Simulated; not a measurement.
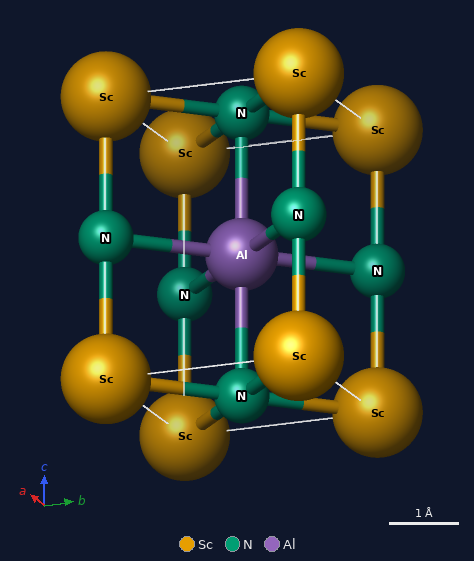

The crystal in a ball-and-stick representation, seen from a general direction. The wireframe shows the conventional unit cell.

ScAlN2, space group P4/mmm (No. 123), a = 3.04 Å, b = 3.04 Å, c = 4.32 Å, α = 90.00°, β = 90.00°, γ = 90.00°.

Setup: G0W0 on HSE06, plane waves, PAW; a kinetic-energy cutoff of 420 eV, k-points on a 4×4×4 grid, no spin polarisation.

Question: Does it come out as a metal, or with a gap?

Answer: A semiconductor with a GW gap of 2.17 eV on the k-mesh; by the Kohn–Sham levels that the GW step starts from, with a gap of 1.85 eV, direct.

The structure was taken from a structure type filled with these elements by a generator (whether the compound takes this form wasn't checked). Earlier steps of the study may have refined or changed the cell and positions. A calculation with the program used it as input.

The run behind this (4 atoms in its input) needed 80 s (wall time) on 2 threads of Arm Neoverse V1, with a peak memory of 0.76 GiB. The host was shared with other jobs. The program was a development build.
